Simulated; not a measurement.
## Run report: NaH, band-structure calculation

NaH (2 atoms in the cell), computed with DFT, PBE, plane waves, PAW, no spin polarisation.

The structure was built on a prototype by a generator. The geometry comes from this level: r2SCAN (a point of a series of strains). It belongs to a series of runs on one base structure; here: hydrostatic strain -2.5%.

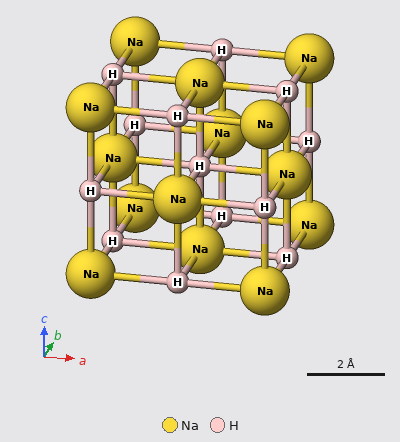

**Figure 1.** The structure (ball-and-stick view of the cell 4 times as large as that of the calculation, set on its symmetry axes, seen at an oblique angle).

### Results in brief

| quantity | value |
| --- | --- |
| outcome | converged |
| space group (tolerance 0.01 Å) | Fm-3m (225) |
| electrons treated | 10 |
| free energy | −1502.6594 eV |
| Fermi energy | 3.330 eV |
| gap on the k-point mesh | 3.95 eV |
| pressure | 2.77 GPa |
| largest force (length of the vector) | under 0.001 eV/Å |
| hardware | 2 threads of an x86-64 CPU, shared host |
| wall time | 0.94 s (CPU time 1.5 s) |
| peak memory | 0.28 GiB |

### Input
```yaml
crystal:
  lattice:
    - [0.0, 2.3375744757, 2.3375744757]
    - [2.3375744757, 0.0, 2.3375744757]
    - [2.3375744757, 2.3375744757, 0.0]
  atoms:
    - { symbol: Na, position: [0.0, 0.0, 0.0] }
    - { symbol: H, position: [0.5, 0.5, 0.5] }
kpoints:
  mp_grid: { grid: [10, 10, 10] }
  band_path:
    path:
      - [0.0, 0.0, 0.0]
      - [0.5, 0.0, 0.5]
      - [0.625, 0.25, 0.625]
      - [0.375, 0.375, 0.75]
      - [0.5, 0.5, 0.5]
      - [0.5, 0.25, 0.75]
    npoints: 1
hamiltonian:
  xc: pbe
scf:
  occupations: { method: fermi_dirac, width: 0.02 }
  n_extra_bands: 4
output:
  forces: true
  stress: true
  eigenvalues: true
```

### Log
```
scf.n_extra_bands = 4 over 5 filled bands (N_el = 10.0): the run solves 9 bands
Engine: dft, x86_64-unknown-linux-gnu
Pseudopotentials: kind: paw
Pseudopotential: Na, paw, valence charge 9, recommended cutoff 420 eV (normal), Na.paw
Pseudopotential: H, paw, valence charge 1, recommended cutoff 420 eV (normal), H.paw
Functional definition: PBE
  parameter kappa = 0.804
  parameter beta = 0.06672455060314922
  exchange = pbe_x(kappa = kappa, mu = beta*pi^2/3)
  correlation = pbe_c(beta = beta)
Crystal: 2 atoms, lattice volume = 25.546 Å³
Basis set: ecut = 420 eV, 531 PW (Γ), exchange–correlation on 48×48×48 points (8 copies of the dense FFT grid, shifted against one another)
Bands: 9, of which v1, the nominal top of the filled ones, is band 5 counted from 1 (4 counted from 0)
Symmetry: 48 space group operations
Space group: Fm-3m (ITA 225), of the structure as read, at distance tolerance 2.9e-5 Å
k-points: 47 of 1000
Non-local potential: Na, projectors of the file, l = 0: 3, l = 1: 2, l = 2: 1
Non-local potential: H, projectors of the file, l = 0: 2, l = 1: 1
PAW form: soft (Blöchl's): semilocal exchange-correlation on the pseudo side does not see the compensation charge
PAW one-centre angular grid: Na, 110 points (default); XC on 64 Gauss nodes
PAW one-centre angular grid: H, 110 points (default); XC on 64 Gauss nodes
Initial density: superposition of atomic densities (neutral atoms: chi_scale 0, normalization atom), corrected by the library's trained network
Initial wavefunctions: pseudopotential atomic-orbital guess
Functional: x = pbe(κ = 0.804, μ = 0.2195149727645171), c = pbe(β = 0.06672455060314922)
SCF iter   1: F=—  HF=-1502.659467 eV  |F-HF|=—  |Δ(HF+E_count)|=         —  Δρ=6.35e-4  dr2=7.94e-5  ethr=1.77e-3  ⟨swp⟩=6.0  Hψ=2865  notcnv=0
preconditioner: auto → none  [insulator: Δε(μ)=3.944 eV  Ē_g=11.773 eV  σ=0.020 eV  W_gap=1.00  n_scr=8 (ndim 8)  ℏωp=10.4 eV  f_vac=0.000  D(μ)=0.00/eV (n_scr^D=0)  ε∞_Penn≈1.8]
SCF iter   2: F=—  HF=-1502.659342 eV  |F-HF|=—  |Δ(HF+E_count)|=   1.25e-4  Δρ=3.86e-4  dr2=3.35e-5  ethr=7.94e-7  ⟨swp⟩=2.4  Hψ=1129  notcnv=0
SCF iter   3: F=—  HF=-1502.659381 eV  |F-HF|=—  |Δ(HF+E_count)|=   3.89e-5  Δρ=3.11e-4  dr2=1.86e-5  ethr=3.35e-7  ⟨swp⟩=3.0  Hψ=616  notcnv=0
SCF iter   4: F=—  HF=-1502.659374 eV  |F-HF|=—  |Δ(HF+E_count)|=   6.70e-6  Δρ=1.25e-4  dr2=2.84e-6  ethr=1.86e-7  ⟨swp⟩=1.4  Hψ=443  notcnv=0
iter 5 did not close the SCF: its close was put off for the readings that it lacked (scf_convergence_deferred on its scf_iter line)
SCF iter   5: F=-1502.659373 eV  HF=-1502.659373 eV  |F-HF|=3.15e-8  |Δ(HF+E_count)|=   1.12e-6  Δρ=1.54e-5  dr2=5.84e-8  ethr=2.84e-8  ⟨swp⟩=2.0  Hψ=472  notcnv=0
SCF iter   6: F=-1502.659373 eV  HF=-1502.659373 eV  |F-HF|=8.94e-11  |Δ(HF+E_count)|=   1.47e-8  Δρ=2.67e-6  dr2=7.11e-10  ethr=5.84e-10  ⟨swp⟩=2.0  Hψ=1312  notcnv=0
SCF 1 converged in 6 iterations: F = -1502.659373 eV  dr2 = 7.11e-10
  greatest PAW one-centre occupation: 0.999 electrons in one spin orbital (limit 2), on the Na atom at site 0 (counted from 0), in its partial waves of l = 0
```

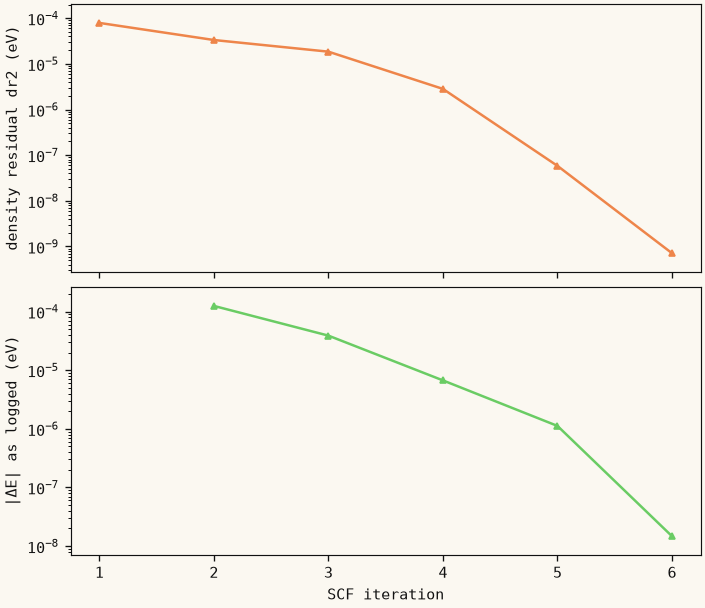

**Figure 2.** Convergence of the self-consistent field: density residual dr2 and size of the energy change against the SCF iteration. The residual falls at every step.

```
NSCF: frozen V_eff on 6 k-points
SCF converged after 6 iterations
Free energy (F): -1502.659373 eV
Harris-Foulkes:  -1502.659373 eV  (|F-HF|=8.94e-11)
Internal energy: -1502.659373 eV  (E = F + TS)
E sigma→0 (E₀):  -1502.659373 eV
Fermi energy:    3.330463 eV
--- Per-component energies (eV) ---
  E_band       = -220.856277
  E_kinetic    = 134.865509
  E_local      = -1296.148388  (includes V_loc(G=0)·N_el)
  E_nonlocal   = 116.713854
  E_hartree    = 463.165008
  E_xc         = -48.505134
  E_vxc        = -62.402483  (∫ρ·V_xc dr)
  E_paw        = -263.557392  (= ΣΔE_a)
  E_vpaw       = -40.213054  (= ΣTr[D̂ρ^β])
  E_aug_tail   = -0.001154  (compensation charges beyond the density's cutoff)
  E_ewald      = -609.191677
  E_smearing   = -0.000000  (= −TS)
  E_closure    = -0.000000  (closes the sum)
  Σ components = -1502.659373   (vs F -1502.659373, Δ=0.00e0)
--- Forces (eV/Å), atoms counted from 1 ---
  atom   1  Na    -0.00000000     0.00000000     0.00000000
  atom   2  H      0.00000000    -0.00000000    -0.00000000
  max |Σ_I F_I| component: 9.37e-31 eV/Å
--- Stress (GPa, compression-positive) ---
        2.765469      -0.000000       0.000000
       -0.000000       2.765469       0.000000
       -0.000000      -0.000000       2.765469
  P = ⅓ Tr σ = 2.7655 GPa (27.655 kbar)
--- Band table (eV; the first three rows and the last of 47) ---
  k-point 0: bands = ["-48.7132", "-20.5786", "-20.5786", "-20.5786", "-2.5317", "12.6923", "17.7145", "17.7145", "17.7145"]
  k-point 1: bands = ["-48.7122", "-20.5914", "-20.5801", "-20.5801", "-2.3453", "12.0400", "15.5335", "17.1237", "17.1237"]
  k-point 2: bands = ["-48.7096", "-20.6246", "-20.5839", "-20.5839", "-1.8044", "10.1861", "14.0117", "16.3850", "16.3850"]
  k-point 46: bands = ["-48.6992", "-20.6694", "-20.6471", "-20.6251", "1.3428", "7.1283", "8.3051", "10.4796", "18.2672"]
```

### File bands.tsv
```
# k_distance	band_0	band_1	band_2	band_3	band_4	band_5	band_6	band_7	band_8
# fermi_ev = 3.330463
# lock_threshold_ev = 1e-6
# [0, 0, 0] at k_distance = 0.000000
# [0.5, 0, 0.5] at k_distance = 1.343954
# [0.625, 0.25, 0.625] at k_distance = 1.819114
# [0.375, 0.375, 0.75] at k_distance = 2.642114
# [0.5, 0.5, 0.5] at k_distance = 3.465114
# [0.5, 0.25, 0.75] at k_distance = 4.415433
# levels_relative_to = fermi_ev
# free_energy_ev = -1502.659373
# largest_residual_norms_ev = 2.692e-4 2.279e-4 2.390e-4 3.143e-4 7.730e-4 6.041e-4 7.385e-4 5.290e-4 8.536e-4
0.000000	-52.043666	-23.909108	-23.909108	-23.909108	-5.862147	9.361887	14.384068	14.384068	14.384068
1.343954	-52.029730	-24.024913	-23.952693	-23.952693	-2.167062	2.869280	8.439855	9.335270	9.335270
1.819114	-52.030000	-24.004300	-23.981604	-23.943102	-2.090221	3.593575	4.724126	9.937485	10.658066
2.642114	-52.030000	-24.004300	-23.981604	-23.943102	-2.090221	3.593575	4.724126	9.937485	10.658066
3.465114	-52.033126	-24.040017	-23.924390	-23.924390	-2.873346	1.964914	9.514603	12.043301	12.043301
4.415433	-52.029701	-23.988725	-23.988725	-23.955881	-1.967513	4.325455	4.325455	7.016358	15.618657
```

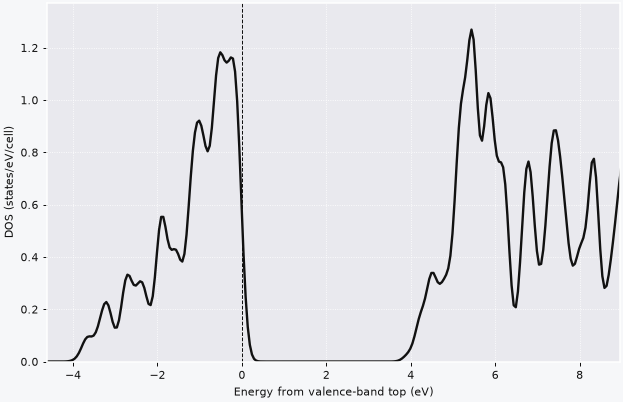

**Figure 3.** Density of states (the curve is built from the levels of the k mesh with Gaussians 0.3 eV wide, which also blur the band edges), with energies from the valence-band top. There is a gap of 3.95 eV on the k-point mesh. Small ripples come from the finite k-point mesh.
